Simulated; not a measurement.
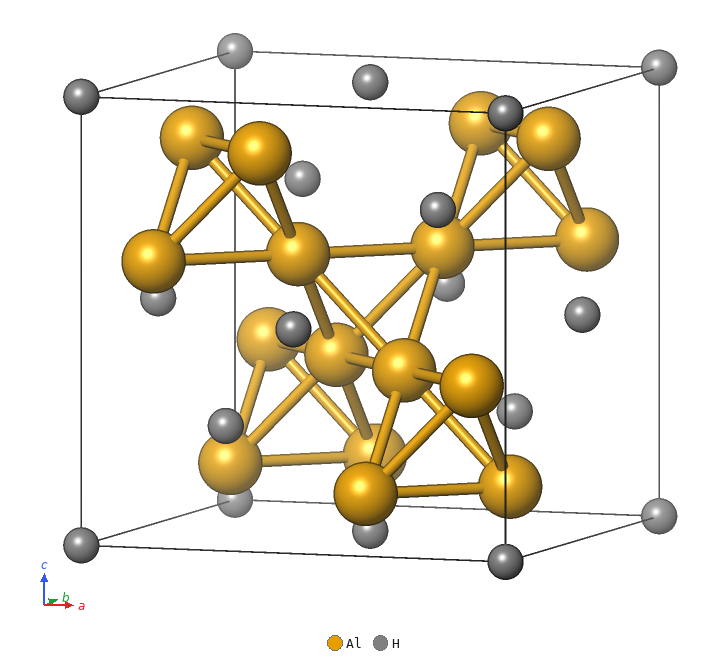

An orthographic ball-and-stick view of the structure, slightly off an axis. The parallelepiped is the conventional unit cell. Cell: a = 7.48 Å, b = 7.48 Å, c = 7.48 Å, α = 90.00°, β = 90.00°, γ = 90.00°.

Starting structure: a structure type filled with these elements by a generator (whether the compound takes this form wasn't checked). Earlier steps of the study, as a rule a relaxation of our own, may have changed the cell and positions, so they can lie some per cent off the listed ones. The program was used for an electronic-structure calculation on it.

Describe the arrangement of the atoms.

Formula: Al₂H. The structure has Fd-3m (No. 227) symmetry and a face-centred cubic lattice. It belongs to the family called cubic Laves phase (C15, MgCu₂ type). The cell has 24 atoms, namely 16 Al, 8 H. Each Al atom is coordinated by six Al at about 2.6 Å. The bonds build a three-dimensional framework; H atoms get no bond from the drawing's distance rule.

Run with an electronic-structure code, DFT PBE, scalar-relativistic, plane waves, PAW and these settings: a kinetic-energy cutoff of 420 eV, k-points about 0.15 Å⁻¹ apart, Gaussian smearing of 0.1 eV, no spin polarisation.

Metal or not?

No gap: in this calculation bands cross the Fermi level.

Give the Bader charge of each element.

Al +0.14 e; H -0.28 e.

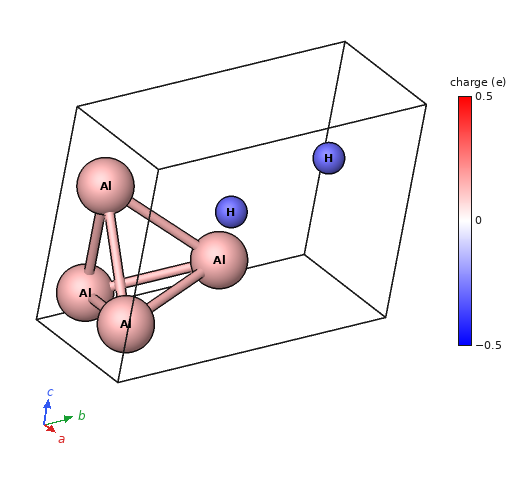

The atoms coloured by those charges. The run's cell of 6 atoms is drawn, so axes and origin can differ from the first picture.

Can this geometry be taken as optimised?

Yes. All forces vanish to within 0.01 eV/Å. The pressure is 0.0 GPa, close to zero.

Run time: the PBE single point behind this (6 atoms in its input) took 41 s (wall time) on one thread of Intel Xeon at 2.7 GHz, with a peak memory of 0.41 GiB. Command: `dft run input.yaml --threads 1 --pin off --max-ram 2560MiB --backend cpu --events-out ev --progress --plain --runs-dir out`. The host was shared with other jobs. The program was a development build.
